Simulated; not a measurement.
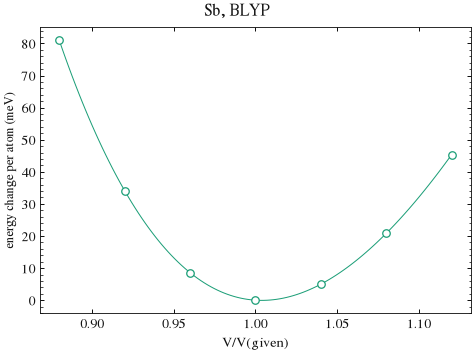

The plot gives the computed energy change per atom against V/V(given) for Sb, space group Im-3m (No. 229).

Starting cell:
```cif
data_structure
_symmetry_space_group_name_H-M 'P 1'
_symmetry_Int_Tables_number 1
_cell_length_a 3.3883
_cell_length_b 3.3883
_cell_length_c 3.3883
_cell_angle_alpha 109.471
_cell_angle_beta 109.471
_cell_angle_gamma 109.471
_cell_volume 29.94
loop_
_atom_site_label
_atom_site_type_symbol
_atom_site_fract_x
_atom_site_fract_y
_atom_site_fract_z
_atom_site_occupancy
Sb1 Sb 0.00000 0.00000 0.00000 1
```

Calculation: plane-wave DFT, scalar-relativistic PAW made under PBE with cores redone for the functional, no dispersion; the given relaxed cell is scaled uniformly, energy at zero smearing counts from the unscaled cell, pressure at the given Fermi-Dirac smearing is positive in compression. Level: BLYP, no spin polarisation.

- wave cutoff: 420 eV
- smearing width: 0.1 eV
- k mesh: 13×13×13

V(given) is 29.94 Å³/atom.

From this curve and the settings, what does the calculation give for the pressure at the same points?

The pressure falls from 7.94 GPa at V/V(given) 0.88 to −3.78 GPa at 1.12, and changes sign near 1.00.

```tsv
V/V(given)	pressure (GPa)
0.88	7.94
0.92	4.77
0.96	2.23
1.00	0.20
1.04	-1.43
1.08	-2.73
1.12	-3.78
```

Time and hardware: 7 timed runs behind this (BLYP equation of state) took 0.82 to 1.2 s of wall time each (median 0.87 s), on 2 threads (processor not recorded). The program was a development build.
